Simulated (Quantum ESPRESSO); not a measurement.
## Collinear magnetic orders of CoO with Quantum ESPRESSO

Aim: find out which collinear order of CoO costs least.

Main program and level: Quantum ESPRESSO 7.5; PBEsol with U = 3.5 eV on Co d (ortho-atomic projectors); plane waves with GBRV 1.5 PBEsol potentials, no spin-orbit coupling.

## (1) Starting point

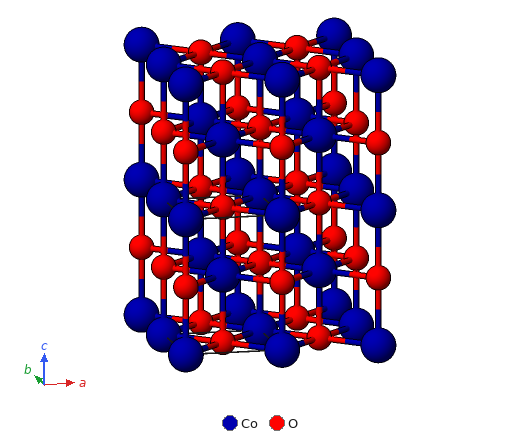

The cell as given, slightly off an axis (cobalt blue, oxygen red). 2×2×2 cells are drawn. This picture shows the conventional cell, with its axes. Some periodic images of atoms are drawn too.

The cell comes from the Crystallography Open Database.

## (2) Start 1: ferro +

The signs are those of the starting moments on the seeded atoms, the atoms that are given a moment.

The input, pw.in:

```
&CONTROL
  calculation = 'scf'
  prefix = 'pwscf'
  outdir = './tmp'
  pseudo_dir = './pseudo'
  disk_io = 'nowf'
/
&SYSTEM
  ibrav = 0
  celldm(1) = 8
  nat = 2
  ntyp = 2
  ecutwfc = 40
  ecutrho = 280
  nbnd = 20
  occupations = 'smearing'
  smearing = 'fd'
  degauss = 0.00367493
  nspin = 2
  starting_magnetization(1) = 0.1765
  starting_magnetization(2) = 0
/
&ELECTRONS
  conv_thr = 4d-09
  electron_maxstep = 150
  mixing_beta = 0.3
/
ATOMIC_SPECIES
Co     58.9332 co_pbesol_v1.2.uspp.F.UPF
O      15.9990 o_pbesol_v1.2.uspp.F.UPF
CELL_PARAMETERS alat
  -0.3562133744920    0.3562133744920    0.4977650903806
   0.3562133744920   -0.3562133744920    0.4977650903806
   0.3562133744920    0.3562133744920   -0.4977650903806
ATOMIC_POSITIONS crystal
Co      0.0000000000    0.0000000000    0.0000000000
O       0.5000000000    0.5000000000    0.0000000000
K_POINTS automatic
10 10 10 0 0 0
HUBBARD {ortho-atomic}
U Co-3d 3.5000
```

Launch:

```sh
$ OMP_NUM_THREADS=1 mpirun -n 4 pw.x -nk 4 -in pw.in > pw.out
```

Output:

```text
Program PWSCF v.7.5 starts

     Message from routine setup:
     using ibrav=0 with symmetry is DISCOURAGED, use correct ibrav instead

     K-points division:     npool     =       4
     Subspace diagonalization in iterative solution of the eigenvalue problem:

     G-vector sticks info
     --------------------
     sticks:   dense  smooth     PW     G-vecs:    dense   smooth      PW
     Sum         713     413    169                10193     4429    1163

     Using Slab Decomposition

     bravais-lattice index     =            0
     lattice parameter (alat)  =       8.0000  a.u.
     unit-cell volume          =     129.3525 (a.u.)^3
     number of atoms/cell      =            2
     number of atomic types    =            2
     number of electrons       =        23.00
     number of Kohn-Sham states=           20
     kinetic-energy cutoff     =      40.0000  Ry
     charge density cutoff     =     280.0000  Ry
     scf convergence threshold =      4.0E-09
     mixing beta               =       0.3000
     number of iterations used =            8  plain     mixing
     Exchange-correlation= SLA  PW   PSX  PSC
                           (   1   4  10   8   0   0   0)
     Hubbard projectors: ortho-atomic
     Hubbard parameters of DFT+U (Dudarev formulation) in eV:
     U(Co-3d) =  3.5000

     Internal variables: lda_plus_u =T, lda_plus_u_kind = 0

     Internal variables: orbital_resolved =F, hub_pot_fix =F, apply_U = F

     celldm(1)=   8.000000  celldm(2)=   0.000000  celldm(3)=   0.000000
     celldm(4)=   0.000000  celldm(5)=   0.000000  celldm(6)=   0.000000

     crystal axes: (cart. coord. in units of alat)
               a(1) = (  -0.356213   0.356213   0.497765 )
               a(2) = (   0.356213  -0.356213   0.497765 )
               a(3) = (   0.356213   0.356213  -0.497765 )

     reciprocal axes: (cart. coord. in units 2 pi/alat)
               b(1) = ( -0.000000  1.403653  1.004490 )
               b(2) = (  1.403653 -0.000000  1.004490 )
               b(3) = (  1.403653  1.403653  0.000000 )

     PseudoPot. # 1 for Co read from file:
     co_pbesol_v1.2.uspp.F.UPF
     Pseudo is Ultrasoft + core correction, Zval = 17.0
     Generated by new atomic code, or converted to UPF format
     Using radial grid of  863 points,  6 beta functions with:
                l(1) =   0
                l(2) =   0
                l(3) =   1
                l(4) =   1
                l(5) =   2
                l(6) =   2
     Q(r) pseudized with  8 coefficients,  rinner =    1.200   1.200   1.200
                                                       1.200   1.200

     PseudoPot. # 2 for O  read from file:
     o_pbesol_v1.2.uspp.F.UPF
     Pseudo is Ultrasoft + core correction, Zval =  6.0
     Generated by new atomic code, or converted to UPF format
     Using radial grid of  737 points,  5 beta functions with:
                l(1) =   0
                l(2) =   0
                l(3) =   1
                l(4) =   1
                l(5) =   2
     Q(r) pseudized with  8 coefficients,  rinner =    0.900   0.900   0.900
                                                       0.900   0.900

     atomic species   valence    mass     pseudopotential
     Co               17.00    58.93320     Co( 1.00)
     O                 6.00    15.99900     O ( 1.00)

     Starting magnetic structure
     atomic species   magnetization
     Co              0.176
     O               0.000

     16 Sym. Ops., with inversion, found

   Cartesian axes

     site n.     atom                  positions (alat units)
         1        Co     tau(   1) = (   0.0000000   0.0000000   0.0000000  )
         2        O      tau(   2) = (   0.0000000   0.0000000   0.4977651  )

     number of k points=   102  Fermi-Dirac smearing, width (Ry)=  0.0037

     Number of k-points >= 100: set verbosity='high' to print them.

     Dense  grid:    10193 G-vectors     FFT dimensions: (  32,  32,  32)

     Smooth grid:     4429 G-vectors     FFT dimensions: (  24,  24,  24)

     Check: negative core charge=   -0.000039
     Generating pointlists ...
     new r_m :   0.2053 (alat units)  1.6426 (a.u.) for type    1
     new r_m :   0.2053 (alat units)  1.6426 (a.u.) for type    2

     Initial potential from superposition of free atoms

     starting charge      22.0000, renormalised to      23.0000

     STARTING HUBBARD OCCUPATIONS:

     =================== HUBBARD OCCUPATIONS ===================
     ------------------------ ATOM    1 ------------------------
     Tr[ns(  1)] (up, down, total) =   5.00000  2.00000  7.00000
     Atomic magnetic moment for atom   1 =   3.00000
     [... lines left out ...]
     Number of occupied Hubbard levels =    7.0000

     Atomic wfc used for Hubbard projectors are orthogonalized

     Starting wfcs are   17 randomized atomic wfcs +    3 random wfcs

     Self-consistent Calculation

     iteration #  1     ecut=    40.00 Ry     beta= 0.30
     Davidson diagonalization with overlap
     ethr =  1.00E-02,  avg # of iterations =  5.0

     =================== HUBBARD OCCUPATIONS ===================
     ------------------------ ATOM    1 ------------------------
     Tr[ns(  1)] (up, down, total) =   4.63540  0.91665  5.55204
     Atomic magnetic moment for atom   1 =   3.71875
     [... lines left out ...]
     Number of occupied Hubbard levels =    5.5520

     total energy              =    -328.49602448 Ry
     estimated scf accuracy    <       6.10497151 Ry

     total magnetization       =     3.67 Bohr mag/cell
     absolute magnetization    =     3.75 Bohr mag/cell

     iteration #  2     ecut=    40.00 Ry     beta= 0.30
     Davidson diagonalization with overlap
     ethr =  1.00E-02,  avg # of iterations =  2.0

     total energy              =    -329.47234824 Ry
     estimated scf accuracy    <       5.10129244 Ry

     total magnetization       =     1.04 Bohr mag/cell
     absolute magnetization    =     1.06 Bohr mag/cell

     iteration #  3     ecut=    40.00 Ry     beta= 0.30
     Davidson diagonalization with overlap
     ethr =  1.00E-02,  avg # of iterations =  1.1

     total energy              =    -330.27342671 Ry
     estimated scf accuracy    <       0.20055020 Ry

     total magnetization       =     3.02 Bohr mag/cell
     absolute magnetization    =     3.05 Bohr mag/cell

     [... further iterations left out ...]

     iteration # 15     ecut=    40.00 Ry     beta= 0.30
     Davidson diagonalization with overlap
     ethr =  2.01E-06,  avg # of iterations =  1.0

     total energy              =    -330.30434839 Ry
     estimated scf accuracy    <       0.00000531 Ry

     total magnetization       =     2.99 Bohr mag/cell
     absolute magnetization    =     3.02 Bohr mag/cell

     iteration # 16     ecut=    40.00 Ry     beta= 0.30
     Davidson diagonalization with overlap
     ethr =  2.31E-08,  avg # of iterations =  1.5

     total energy              =    -330.30434940 Ry
     estimated scf accuracy    <       0.00000051 Ry

     total magnetization       =     2.99 Bohr mag/cell
     absolute magnetization    =     3.02 Bohr mag/cell

     iteration # 17     ecut=    40.00 Ry     beta= 0.30
     Davidson diagonalization with overlap
     ethr =  2.21E-09,  avg # of iterations =  2.0

     total energy              =    -330.30434943 Ry
     estimated scf accuracy    <       0.00000050 Ry

     total magnetization       =     2.99 Bohr mag/cell
     absolute magnetization    =     3.02 Bohr mag/cell

     iteration # 18     ecut=    40.00 Ry     beta= 0.30
     Davidson diagonalization with overlap
     ethr =  2.16E-09,  avg # of iterations =  2.0

     Magnetic moment per site  (integrated on atomic sphere of radius R)
     atom   1 (R=0.205)  charge= 14.5431  magn=  2.6001
     atom   2 (R=0.205)  charge=  5.7183  magn=  0.2830

     End of self-consistent calculation

     =================== HUBBARD OCCUPATIONS ===================
     ------------------------ ATOM    1 ------------------------
     Tr[ns(  1)] (up, down, total) =   4.97429  2.31281  7.28710
     Atomic magnetic moment for atom   1 =   2.66148
     [... lines left out ...]
     Number of occupied Hubbard levels =    7.2871

     Number of k-points >= 100: set verbosity='high' to print the bands.

     the Fermi energy is    13.3140 ev

!    total energy              =    -330.30434949 Ry
     estimated scf accuracy    <          3.5E-09 Ry
     smearing contrib. (-TS)   =      -0.00251644 Ry
     internal energy E=F+TS    =    -330.30183305 Ry

     The total energy is F=E-TS. E is the sum of the following terms:
     one-electron contribution =    -181.62143921 Ry
     hartree contribution      =     104.07595761 Ry
     xc contribution           =     -39.58082829 Ry
     ewald contribution        =    -213.29243594 Ry
     Hubbard energy            =       0.11691277 Ry

     total magnetization       =     2.99 Bohr mag/cell
     absolute magnetization    =     3.02 Bohr mag/cell

     convergence has been achieved in  18 iterations

=------------------------------------------------------------------------------=
   JOB DONE.
=------------------------------------------------------------------------------=
```

Wall time 14 s (4 MPI ranks of Arm Neoverse V2, shared host); peak memory 0.28 GiB; 55 s of CPU time.

Spin moment in the atom's sphere by atom:

```csv
atom,spin moment in the atom's sphere (μB)
Co1,2.60
O2,0.28
```

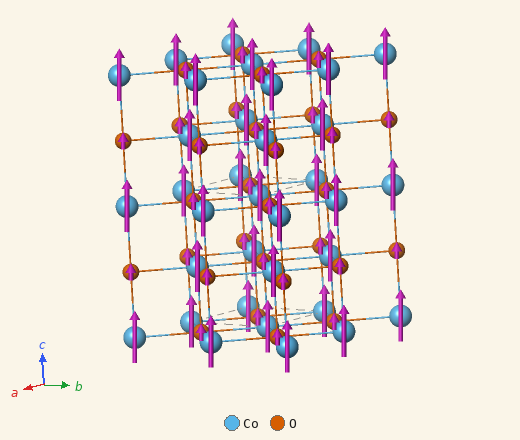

Spin moment in the atom's sphere as arrows, the longest 2.60 μB. Up and down stand for the sign. Arrows give size and sign along the axis of quantisation, drawn up and down the page. Each arrow also spans its atom, so small moments look longer than they are. 2×2×2 conventional cells are drawn. Some periodic images of atoms are drawn too.

This step gave:

```yaml
smearing_term_ts: 0.03424 eV
magnetization: 2.993 μB
absolute_magnetization: 3.022 μB
final_state: ferromagnetic
```

(Part 1 of 2 ends here.)

[Logs and program files are shortened in this print: banners, set-up blocks, solver, clock and traceback lines can be left out without a mark of their own.]

[Logs are printed without paths, hosts, clocks, repeated set-up lines and the standing remarks that a program may print on its own settings, such as how far it seeks lower states.]

[Hosts, paths, dates, database ids (printed as entryN), source tags and the programs' standing remarks are cut or masked in the printed files.]

[Where a cell is said to come from a database of computed structures, the database is the Materials Project.]
